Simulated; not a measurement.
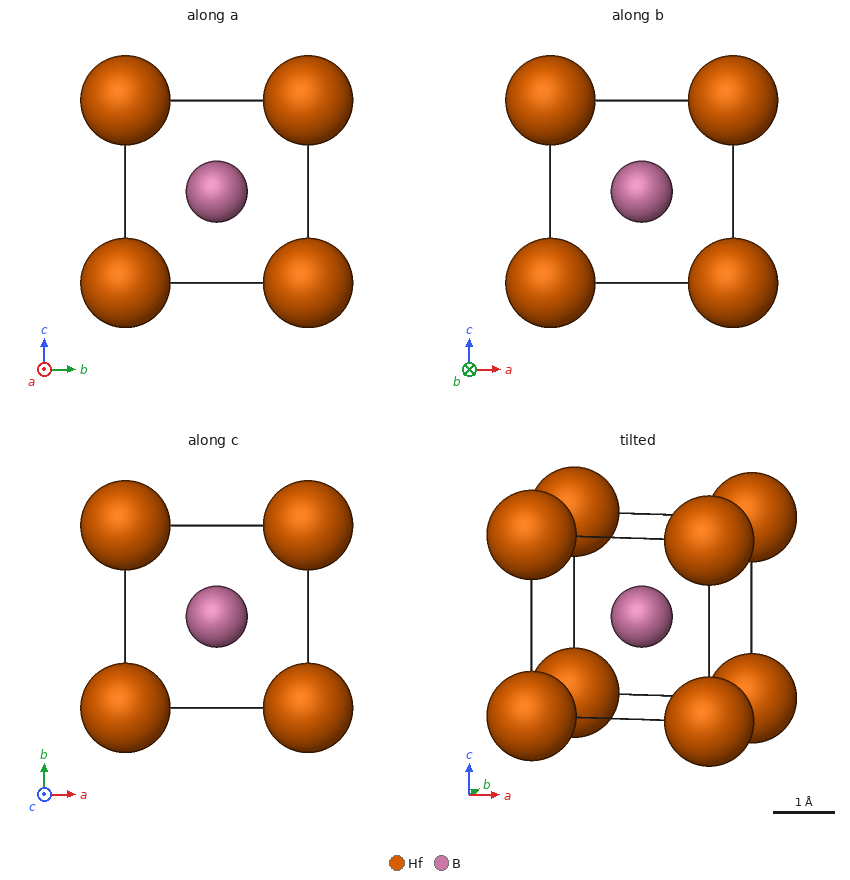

The crystal in a spheres-only representation, seen along the a axis, along the b axis, along the c axis and slightly off an axis. One conventional unit cell is framed, with atoms on its boundary repeated.

Lattice parameters: a = 2.9998 Å, b = 2.9998 Å, c = 2.9998 Å, α = 90.000°, β = 90.000°, γ = 90.000°.

**Convert the drawing into a CIF in P1 with every atom of the cell.**

```cif
data_structure
_symmetry_space_group_name_H-M 'P 1'
_symmetry_Int_Tables_number 1
_cell_length_a 2.9998
_cell_length_b 2.9998
_cell_length_c 2.9998
_cell_angle_alpha 90.000
_cell_angle_beta 90.000
_cell_angle_gamma 90.000
_cell_volume 27.00
loop_
_atom_site_label
_atom_site_type_symbol
_atom_site_fract_x
_atom_site_fract_y
_atom_site_fract_z
_atom_site_occupancy
Hf1 Hf 0.0000 0.0000 0.0000 1
B1 B 0.5000 0.5000 0.5000 1
```

The structure was taken from a structure type filled with these elements by a generator (whether the compound takes this form wasn't checked). Relaxation method: unnamed code, DFT PBE, scalar-relativistic, plane waves, PAW.

Timing: the PBE cell relaxation behind this (2 atoms in its input) took 1.9 min of wall time on one thread (processor not recorded). Launch command: `dft run input.yaml --threads 1 --pin off --max-ram 2560MiB --backend cpu --events-out ev --progress --plain --runs-dir out`. The program was a development build.
